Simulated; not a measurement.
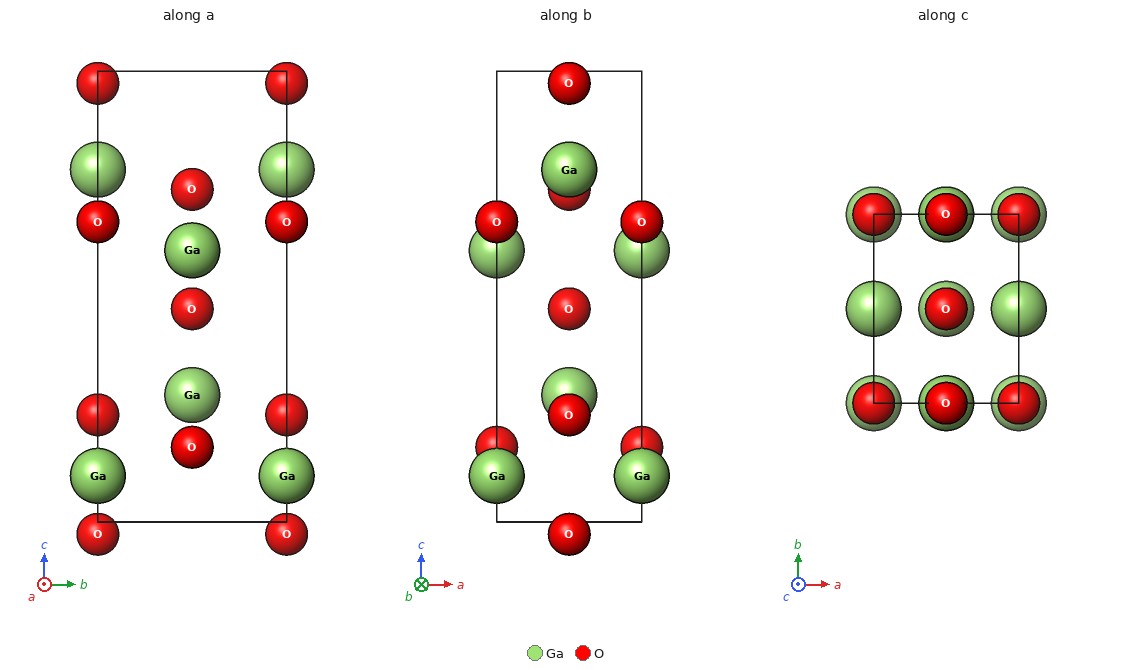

Spheres-only representation of a periodic structure, projected along the a axis, along the b axis and along the c axis. The lines enclose the conventional unit cell; boundary atoms appear with their images.

Lattice parameters: a = 3.138 Å, b = 4.084 Å, c = 9.754 Å, α = 90.00°, β = 90.00°, γ = 90.00°. Put a along x and b in the xy plane.

Question: Express the structure as a POSCAR file, with free fractional coordinates to two decimals.

Answer:
```
Ga O
1.0
     3.138    0.000    0.000
     0.000    4.084    0.000
     0.000    0.000    9.754
Ga O
4 6
Direct
  0.00 0.00 0.10
  0.50 0.50 0.28
  0.00 0.50 0.60
  0.50 0.00 0.78
  0.00 0.50 0.17
  0.50 0.50 0.47
  0.50 0.00 0.24
  0.00 0.00 0.67
  0.50 0.00 0.97
  0.50 0.50 0.74
```

The structure was taken from a structure type filled with these elements by a generator (whether the compound takes this form wasn't checked). It was relaxed at fixed volume with DFT PBE, scalar-relativistic, plane waves, PAW.

At this level of theory the cell isn't at rest (stretched, at -6 GPa), so its distances can differ from those at equilibrium, the more so the softer the solid.

The PBE fixed-volume relaxation behind this (5 atoms in its input) needed 87 s of wall time on one thread of Intel Xeon 6975P-C (Granite Rapids), with a peak memory of 0.52 GiB. The command was `dft run input.yaml --threads 1 --pin off --max-ram 2560MiB --backend cpu --events-out ev --progress --plain --runs-dir out`. The host was shared with other jobs. The program was a development build.
